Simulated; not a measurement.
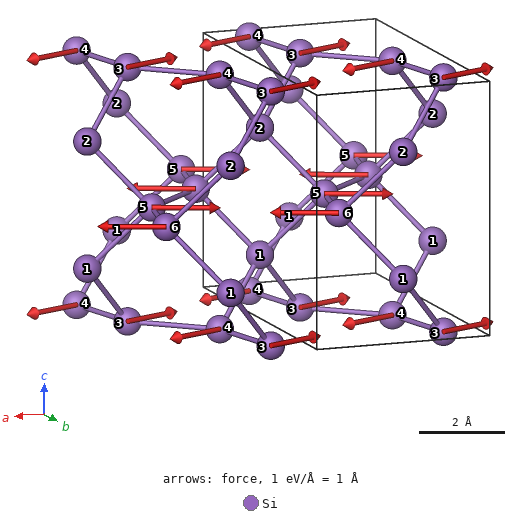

Starting geometry of solid Si (a generated structure, set up in Cccm) (coarse preliminary run) with the computed forces as red arrows. A ball-and-stick model of the conventional cell (2 times the calculation's cell), repeated 2 × 1 × 1 with one cell outlined, seen from a free direction. Lengths and directions refer to the drawn axes.

All numbers below come from DFT PBE, scalar-relativistic, plane waves, PAW. Set-up: plane-wave cutoff 420 eV; k-point mesh 4 × 4 × 4; occupations gaussian; smearing width 0.1 eV; no spin polarisation; cell and atoms relaxed; force threshold 0.04 eV/Å; at most 70 steps.

Is this structure relaxed? If not, where do the atoms go?

It isn't relaxed: the largest force vector, on Si atoms, is 1.65 eV/Å. Measured relative to the changing cell, the final displacements run against the starting forces (cosine between the two patterns −0.90). The energy falls by 2.234 eV per cell of the calculation in 5 accepted moves (7 points after the start). Largest force component: 1.5 eV/Å at the start, 0.0087 eV/Å at the end. The pressure goes from 27.78 to 0.13 GPa. The line search rejected the trial step at point 4 of the run, counted from 0. The SCF was repeated once at an unchanged geometry on a basis and grid sized afresh for the cell, which shifted the energy by 22.2 meV per cell of the calculation at most. The largest moves relative to the cell, 0.061 Å, are those of Si3, Si4, Si5 and Si6. Si6 goes along −a. The drawn cell changes as follows: a 4.385 → 4.399 Å (+0.3 %), b 7.542 → 8.272 Å (+9.7 %), c 6.169 → 7.086 Å (+14.8 %); the volume changes by +26.4 %. Some distances before and after: Si1–Si2 3.085 → 3.543 Å, Si3–Si4 2.355 → 2.558 Å, Si3–Si4 (another image) 2.223 → 2.403 Å, Si1–Si3 2.185 → 2.350 Å. Bond angles that change, for instance: Si3–Si2–Si5 105.2° → 114.6°, Si3–Si2–Si4 90.2° → 82.2°, Si1–Si3–Si2 89.8° → 97.8°. The space group stays Cccm (No. 66). Cost: 25 s on 1 thread of Arm Neoverse V1 (shared host), peak memory 0.35 GiB.
